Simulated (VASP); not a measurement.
**Run report: CdF$_{2}$, band-structure calculation**

The run: band-structure calculation of CdF$_{2}$ (3 atoms in the cell). Method and program: DFT, PBE, plane waves, PAW (VASP 6.6.1).

The structure was built on a prototype by a generator. The geometry comes from this level: r2SCAN (a point of a series of strains). It belongs to a series of runs on one base structure; here: epitaxial_111 strain -5.0%.

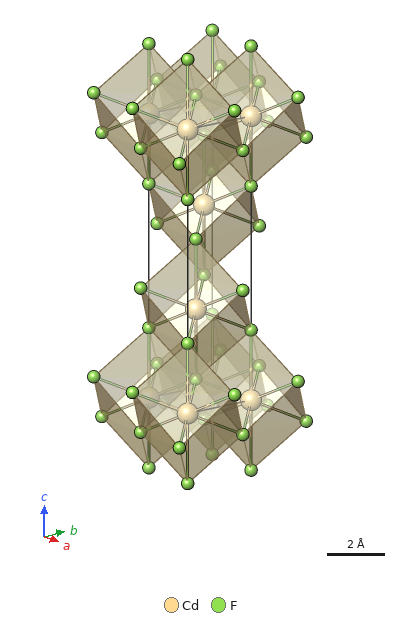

*The input geometry (polyhedral view of the cell 3 times as large as that of the calculation, set on its symmetry axes, seen slightly off an axis; polyhedra are completed across the faces of the cell). An atom can appear more than once, as a periodic image.*

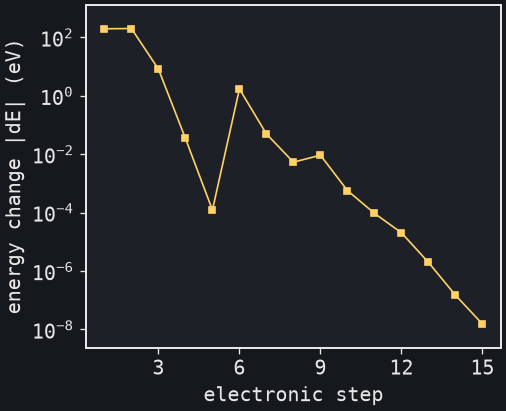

*Convergence of the self-consistent field: energy change |dE| against the electronic step.*

It takes 15 electronic steps. The density is held fixed in the first few steps, and dE rises again when its update begins.

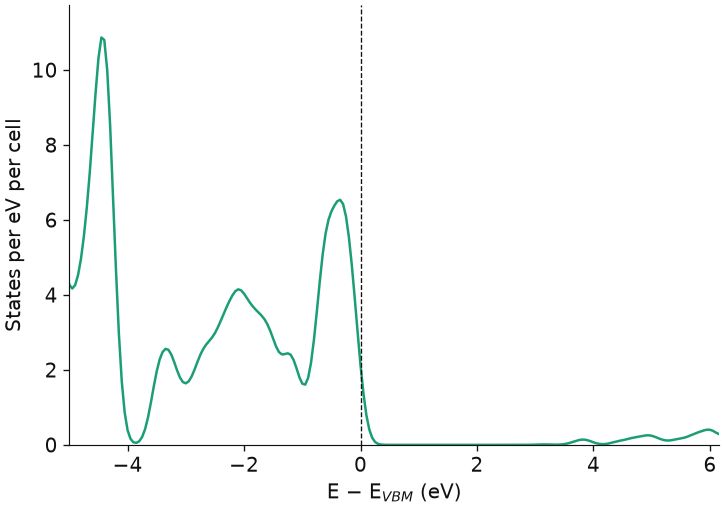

*Density of states (the curve is built from the levels of the k mesh with Gaussians 0.3 eV wide, which also blur the band edges), with energies from the valence-band top.*

There is a gap of 3.16 eV on the k-point mesh. Small ripples come from the finite k-point mesh.

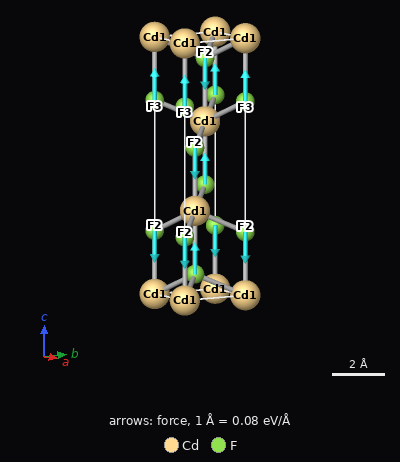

*Forces on the atoms as teal arrows (ball-and-stick view of the cell 3 times as large as that of the calculation, set on its symmetry axes, seen at an oblique angle; atoms are numbered from 1 in the order of the input).*

The largest act on F2, F3 (0.10 eV/Å). The geometry is not a stationary point of this energy.

The input and output of the run follow.

INCAR:
```
ENCUT = 520.000000
SIGMA = 0.020000
EDIFF = 1.00e-07
GGA = PE
PREC = Accurate
IBRION = -1
ISIF = 2
ISMEAR = -1
NBANDS = 20
NELM = 120
NSW = 0
LASPH = .TRUE.
LCHARG = .FALSE.
LWAVE = .FALSE.
LREAL = .FALSE.
```

KPOINTS:
```
KPOINTS created by Atomic Simulation Environment
0
Gamma
8 8 8
0 0 0
```

KPOINTS_OPT:
```
special points
7
Reciprocal
0.0000000000 0.0000000000 0.0000000000 1
0.5000000000 0.0000000000 0.5000000000 1
0.6250000000 0.2500000000 0.6250000000 1
0.3750000000 0.3750000000 0.7500000000 1
0.5000000000 0.5000000000 0.5000000000 1
0.5000000000 0.2500000000 0.7500000000 1
0.0000000000 0.5000000000 0.5000000000 1
```

POSCAR:
```
Cd F
 1.0000000000000000
     0.2382738233000000    2.7977426203000002    2.7977426203000002
     2.7977426203000002    0.2382738233000000    2.7977426203000002
     2.7977426203000002    2.7977426203000002    0.2382738233000000
 Cd  F
   1   2
Cartesian
  0.0000000000000000 -0.0000000000000000  0.0000000000000000
  1.4372823020626426  1.4372823020626428  1.4372823020626428
  4.3964767618373575  4.3964767618373575  4.3964767618373566
```

Command:
```bash
mpirun -np 1 vasp_std
```

OSZICAR:
```
N       E                     dE             d eps       ncg     rms          rms(c)
DAV:   1     0.197057317905E+03    0.19706E+03   -0.15691E+04  2696   0.133E+03
DAV:   2    -0.418264781185E+01   -0.20124E+03   -0.19286E+03  2820   0.346E+02
DAV:   3    -0.123938059157E+02   -0.82112E+01   -0.81868E+01  2996   0.765E+01
DAV:   4    -0.124285336586E+02   -0.34728E-01   -0.34726E-01  2768   0.511E+00
DAV:   5    -0.124286558612E+02   -0.12220E-03   -0.12220E-03  2976   0.273E-01    0.109E+01
DAV:   6    -0.107138063345E+02    0.17148E+01   -0.38509E+00  3364   0.374E+01    0.798E+00
DAV:   7    -0.107631830618E+02   -0.49377E-01   -0.91910E-01  2688   0.875E+00    0.458E+00
DAV:   8    -0.107578483993E+02    0.53347E-02   -0.13826E-01  2716   0.362E+00    0.721E-01
DAV:   9    -0.107485930687E+02    0.92553E-02   -0.35697E-02  3156   0.250E+00    0.899E-02
DAV:  10    -0.107491628661E+02   -0.56980E-03   -0.30216E-03  2688   0.598E-01    0.123E-01
DAV:  11    -0.107492570932E+02   -0.94227E-04   -0.11048E-04  2880   0.996E-02    0.346E-02
DAV:  12    -0.107492774842E+02   -0.20391E-04   -0.22972E-05  2688   0.470E-02    0.201E-02
DAV:  13    -0.107492794544E+02   -0.19702E-05   -0.67345E-06  2864   0.223E-02    0.433E-03
DAV:  14    -0.107492793056E+02    0.14879E-06   -0.77197E-07  2784   0.118E-02    0.531E-04
DAV:  15    -0.107492793208E+02   -0.15283E-07   -0.53613E-08  2304   0.269E-03
   1 F= -.10749279E+02 E0= -.10749279E+02  d E =-.355315E-11
       N       E                     dE             ncg
DAV:   1     0.260229094343E+04   -0.57819E+04      304
DAV:   2     0.120865058592E+04   -0.13936E+04      308
DAV:   3     0.115078589642E+04   -0.57865E+02      312
DAV:   4     0.115053640829E+04   -0.24949E+00      292
DAV:   5     0.115053561163E+04   -0.79666E-03      324
DAV:   6     0.115053560774E+04   -0.38907E-05      296
DAV:   7     0.115053560772E+04   -0.20452E-07      204
```

Parts of OUTCAR:
```
k-points           NKPTS =     65   k-points in BZ     NKDIM =     65   number of bands    NBANDS=     20

   NELECT =      26.0000    total number of electrons

   dimension x,y,z NGX =    30 NGY =   30 NGZ =   30
   dimension x,y,z NGXF=    60 NGYF=   60 NGZF=   60

  energy-cutoff  :      520.00
  volume of cell :       38.22
      direct lattice vectors                 reciprocal lattice vectors
     0.238273823  2.797742620  2.797742620    -0.203332028  0.187374044  0.187374044
     2.797742620  0.238273823  2.797742620     0.187374044 -0.203332028  0.187374044
     2.797742620  2.797742620  0.238273823     0.187374044  0.187374044 -0.203332028

 k-points in reciprocal lattice and weights: KPOINTS created by Atomic Simulation Env
   0.00000000  0.00000000  0.00000000       0.002
   0.12500000  0.00000000  0.00000000       0.012
   0.25000000  0.00000000  0.00000000       0.012
   0.37500000  0.00000000  0.00000000       0.012
   0.50000000  0.00000000  0.00000000       0.006
   0.12500000  0.12500000  0.00000000       0.012
   0.25000000  0.12500000  0.00000000       0.023
   0.37500000  0.12500000  0.00000000       0.023
   0.50000000  0.12500000 -0.00000000       0.023
  -0.37500000  0.12500000 -0.00000000       0.023
  -0.25000000  0.12500000 -0.00000000       0.023
  -0.12500000  0.12500000  0.00000000       0.012
   0.25000000  0.25000000  0.00000000       0.012
   0.37500000  0.25000000  0.00000000       0.023
   0.50000000  0.25000000  0.00000000       0.023
  -0.37500000  0.25000000 -0.00000000       0.023
  -0.25000000  0.25000000  0.00000000       0.012
   0.37500000  0.37500000  0.00000000       0.012
   0.50000000  0.37500000  0.00000000       0.023
  -0.37500000  0.37500000  0.00000000       0.012
   0.50000000  0.50000000  0.00000000       0.006
   0.12500000  0.12500000  0.12500000       0.004
   0.25000000  0.12500000  0.12500000       0.012
   0.37500000  0.12500000  0.12500000       0.012
   0.50000000  0.12500000  0.12500000       0.012
  -0.37500000  0.12500000  0.12500000       0.012
  -0.25000000  0.12500000  0.12500000       0.012
  -0.12500000  0.12500000  0.12500000       0.012
   0.25000000  0.25000000  0.12500000       0.012
   0.37500000  0.25000000  0.12500000       0.023
   0.50000000  0.25000000  0.12500000       0.023
  -0.37500000  0.25000000  0.12500000       0.023
  -0.25000000  0.25000000  0.12500000       0.023
  -0.12500000  0.25000000  0.12500000       0.023
   0.37500000  0.37500000  0.12500000       0.012
   0.50000000  0.37500000  0.12500000       0.023
  -0.37500000  0.37500000  0.12500000       0.023
  -0.25000000  0.37500000  0.12500000       0.023
  -0.12500000  0.37500000  0.12500000       0.023
   0.50000000  0.50000000  0.12500000       0.012
  -0.37500000  0.50000000  0.12500000       0.023
  -0.25000000  0.50000000  0.12500000       0.023
  -0.12500000  0.50000000  0.12500000       0.012
  -0.37500000 -0.37500000  0.12500000       0.012
  -0.25000000 -0.37500000  0.12500000       0.023
  -0.25000000 -0.25000000  0.12500000       0.012
   0.25000000  0.25000000  0.25000000       0.004
   0.37500000  0.25000000  0.25000000       0.012
   0.50000000  0.25000000  0.25000000       0.012
  -0.37500000  0.25000000  0.25000000       0.012
  -0.25000000  0.25000000  0.25000000       0.012
   0.37500000  0.37500000  0.25000000       0.012
   0.50000000  0.37500000  0.25000000       0.023
  -0.37500000  0.37500000  0.25000000       0.023
  -0.25000000  0.37500000  0.25000000       0.023
   0.50000000  0.50000000  0.25000000       0.012
  -0.37500000  0.50000000  0.25000000       0.023
  -0.25000000  0.50000000  0.25000000       0.012
  -0.37500000 -0.37500000  0.25000000       0.012
   0.37500000  0.37500000  0.37500000       0.004
   0.50000000  0.37500000  0.37500000       0.012
  -0.37500000  0.37500000  0.37500000       0.012
   0.50000000  0.50000000  0.37500000       0.012
  -0.37500000  0.50000000  0.37500000       0.012
   0.50000000  0.50000000  0.50000000       0.002

 E-fermi :  -0.6631

 k-point     1 :       0.0000    0.0000    0.0000
  band No.  band energies     occupation
      1     -22.0941      2.00000
      2     -20.9511      2.00000
      3      -6.8679      2.00000
      4      -6.8679      2.00000
      5      -6.7995      2.00000
      6      -5.5233      2.00000
      7      -5.5233      2.00000
      8      -2.2949      2.00000
      9      -2.2949      2.00000
     10      -2.0139      2.00000
     11      -1.9677      2.00000
     12      -1.4487      2.00000
     13      -1.4487      2.00000
     14       2.0481      0.00000
     15      10.2759      0.00000
     16      12.5859      0.00000
     17      12.5859      0.00000
     18      16.6369      0.00000
     19      19.0622      0.00000
     20      19.0622      0.00000

 k-point     2 :       0.1250    0.0000    0.0000
  band No.  band energies     occupation
      1     -22.0395      2.00000
      2     -20.9976      2.00000
      3      -6.7986      2.00000
      4      -6.7514      2.00000
      5      -6.6652      2.00000
      6      -5.5580      2.00000
      7      -5.5484      2.00000
      8      -2.7194      2.00000
      9      -2.3476      2.00000
     10      -2.2095      2.00000
     11      -2.0011      2.00000
     12      -1.5114      2.00000
     13      -1.4904      2.00000
     14       2.6639      0.00000
     15      10.4976      0.00000
     16      11.7371      0.00000
     17      12.7914      0.00000
     18      17.5728      0.00000
     19      18.2998      0.00000
     20      18.7653      0.00000

 k-point     3 :       0.2500    0.0000    0.0000
  band No.  band energies     occupation
      1     -21.8928      2.00000
      2     -21.1214      2.00000
      3      -6.6427      2.00000
      4      -6.5772      2.00000
      5      -6.1938      2.00000
      6      -5.6144      2.00000
      7      -5.5654      2.00000
      8      -3.4384      2.00000
      9      -2.5686      2.00000
     10      -2.5584      2.00000
     11      -2.3732      2.00000
     12      -1.6460      2.00000
     13      -1.5389      2.00000
     14       4.0463      0.00000
     15      10.0593      0.00000
     16      11.5572      0.00000
     17      13.2929      0.00000
     18      17.1416      0.00000
     19      18.2186      0.00000
     20      18.3262      0.00000

 k-point     4 :       0.3750    0.0000    0.0000
  band No.  band energies     occupation
      1     -21.6993      2.00000
      2     -21.2873      2.00000
      3      -6.5269      2.00000
      4      -6.4438      2.00000
      5      -5.6104      2.00000
      6      -5.5852      2.00000
      7      -5.4794      2.00000
      8      -3.8932      2.00000
      9      -3.1459      2.00000
     10      -2.8886      2.00000
     11      -2.8835      2.00000
     12      -1.6700      2.00000
     13      -1.5354      2.00000
     14       5.5551      0.00000
     15       8.9517      0.00000
     16      12.3909      0.00000
     17      13.7893      0.00000
     18      16.3641      0.00000
     19      17.7164      0.00000
     20      18.1560      0.00000

 k-point     5 :       0.5000    0.0000    0.0000
  band No.  band energies     occupation
      1     -21.5432      2.00000
      2     -21.4308      2.00000
      3      -6.4976      2.00000
      4      -6.4097      2.00000
      5      -5.5601      2.00000
      6      -5.3963      2.00000
      7      -5.2694      2.00000
      8      -3.9031      2.00000
      9      -3.6512      2.00000
     10      -3.0823      2.00000
     11      -3.0552      2.00000
     12      -1.6704      2.00000
     13      -1.5253      2.00000
     14       6.4306      0.00000
     15       8.2782      0.00000
     16      12.8238      0.00000
     17      13.9871      0.00000
     18      16.0529      0.00000
     19      17.3592      0.00000
     20      18.1597      0.00000

 [... the levels of 59 k-points are left out ...]

 k-point    65 :       0.5000    0.5000    0.5000
  band No.  band energies     occupation
      1     -21.5283      2.00000
      2     -21.5097      2.00000
      3      -6.6039      2.00000
      4      -6.6039      2.00000
      5      -5.4772      2.00000
      6      -5.4772      2.00000
      7      -5.4158      2.00000
      8      -3.9088      2.00000
      9      -3.3335      2.00000
     10      -3.0293      2.00000
     11      -3.0293      2.00000
     12      -1.2654      2.00000
     13      -1.2654      2.00000
     14       5.6626      0.00000
     15       7.5985      0.00000
     16      14.2532      0.00000
     17      14.2532      0.00000
     18      17.9628      0.00000
     19      17.9628      0.00000
     20      18.0109      0.00000

  Total        2.4754339      2.4754339      2.4754339     -0.4932200     -0.4932200     -0.4932200
  in kB      103.7800210    103.7800210    103.7800210    -20.6777413    -20.6777413    -20.6777413
  external PRESSURE =     103.7800210 kB  Pullay stress =       0.0000000 kB

 POSITION                                       TOTAL-FORCE (eV/Angst)
 -----------------------------------------------------------------------------------
      0.00000      0.00000      0.00000        -0.000000     -0.000000      0.000000
      1.43728      1.43728      1.43728        -0.058656     -0.058656     -0.058656
      4.39648      4.39648      4.39648         0.058656      0.058656      0.058656
 -----------------------------------------------------------------------------------
    total drift:                                0.000000      0.000000      0.000000

  FREE ENERGIE OF THE ION-ELECTRON SYSTEM (eV)
  ---------------------------------------------------
  free  energy   TOTEN  =       -10.7492793208 eV

  energy  without entropy=      -10.7492793208  energy(sigma->0) =      -10.74927932
```

Results in brief:

| quantity | value |
| --- | --- |
| outcome | converged |
| space group (tolerance 0.01 Å) | R-3m (166) |
| electrons treated | 26 |
| free energy | −10.7493 eV |
| Fermi energy | −0.663 eV |
| band gap | 3.16 eV |
| pressure | 10.38 GPa |
| largest force (length of the vector) | 0.102 eV/Å |
| hardware | 1 CPU thread, shared host |
| wall time | 54 s |
| peak memory | 0.22 GiB |

Remarks:

The cell is under a pressure of 10.4 GPa at this level, so it is not at its volume of zero pressure.

Hardware: one MPI rank of Intel Xeon Platinum 8488C. The machine was shared with other jobs.
